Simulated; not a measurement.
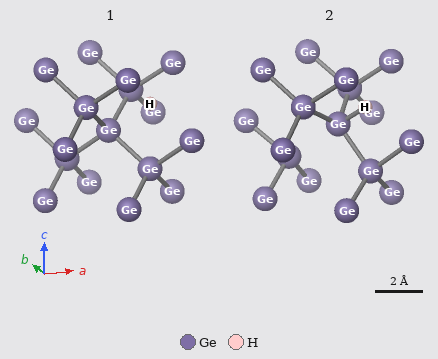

Two geometries of a defect cell of composition Ge64H (cell charge +1), drawn at one scale. One is the start of a relaxation, the other its converged end. Style: ball-and-stick. Shown: the atoms within 4.2 Å of the atom that moves most (axes of the cell of the calculation (origin shifted)), slightly off an axis.

The calculation used DFT, PBEsol, PAW, plane waves. Set-up: plane-wave cutoff 420 eV; k-point mesh 1 × 1 × 1; mesh shifted by (0.25, 0.25, 0.25); no spin polarisation; atoms relaxed in a fixed cell; force threshold 0.03 eV/Å; at most 80 steps.

**Which geometry has the lower energy?**

Structure 2 is the relaxed one. A Ge atom moves most: 0.61 Å along [1 −1 1]. Largest moves by element: Ge 0.61 Å, H 0.23 Å. The cell stays as it was. Near-neighbour distances that change, for instance: Ge–H 2.460 → 1.643 Å, Ge–Ge 2.475 → 2.926 Å, Ge–Ge 2.487 → 2.453 Å, Ge–Ge 2.411 → 2.438 Å. New near contacts form: Ge–H (2.46 → 1.64 Å). Among the angles between lasting bonds that change: Ge–Ge–Ge 109.0° → 92.4°, Ge–Ge–Ge 108.2° → 92.4°, Ge–Ge–Ge 108.2° → 92.9°. Over 7 geometry steps the energy falls by 0.866 eV per cell of the calculation. The largest force component goes from 0.82 to 0.016 eV/Å. The run took 16 s on 1 × NVIDIA GB300 Max-Q with 8 threads of Arm Neoverse-V2, peak memory 2.2 GiB.

Limits of the set-up: the cell is charged, on a uniform background, and energies carry no finite-size correction.
